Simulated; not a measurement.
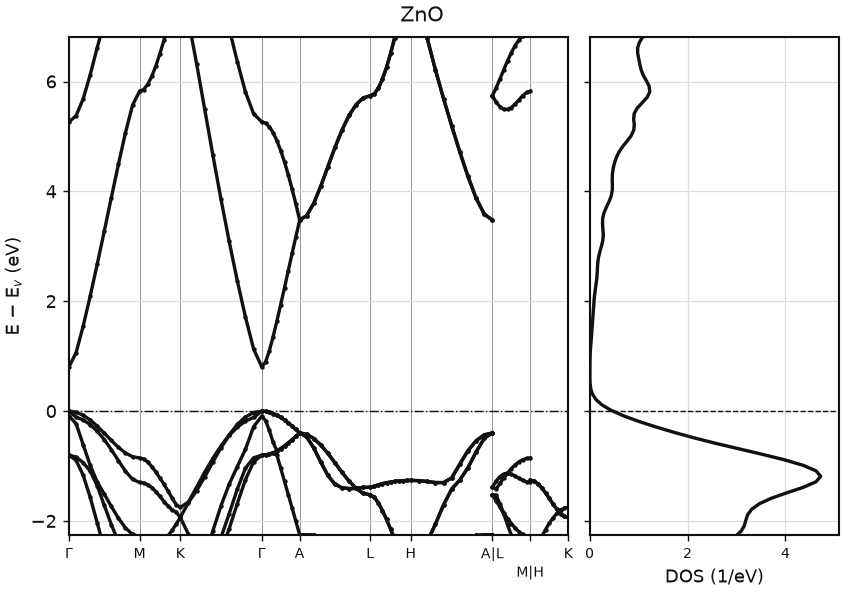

Write a caption that states what the plot shows.

Band structure and density of states of wurtzite ZnO, space group P6_3mc, 4 atoms in the cell, relaxed with r2SCAN (a = 3.235 Å, c = 5.211 Å (hexagonal axes)). Level of theory: PBE, built-in PAW set, no spin polarisation, no spin-orbit coupling, 12×12×6 k mesh, 420 eV cutoff, Fermi-Dirac smearing of 0.02 eV. Energies are counted from the top of the valence band. The DOS curve is built from the levels of the k mesh with Gaussians 0.55 eV wide, which also blur the band edges; ripples of that width can come from the mesh.

The material is gapped. The gap along this path is 0.81 eV and direct: both edges lie at Γ. Two bands meet at the valence-band top at Γ: it is doubly degenerate (spin aside). The next level lies only 0.09 eV lower. The direct gaps are 6.67 eV at M, 7.12 eV at L and 3.87 eV at A. Within the window shown, the tallest peak of the filled states lies 1.2 eV under the valence-band top, at about 4.7 states per eV and cell.

LDA, GGA and most meta-GGA functionals understate gaps. The cell is at 6 GPa in this functional.

The PBE band structure behind this (4 atoms in its input) needed 13 s on 2 threads of Arm Neoverse N1. Launch command: `dft run input.yaml --threads 2 --pin off --max-ram 2211MiB --backend cpu --events-out ev --progress --plain --runs-dir out`. The host was shared with other jobs. The program was a development build.
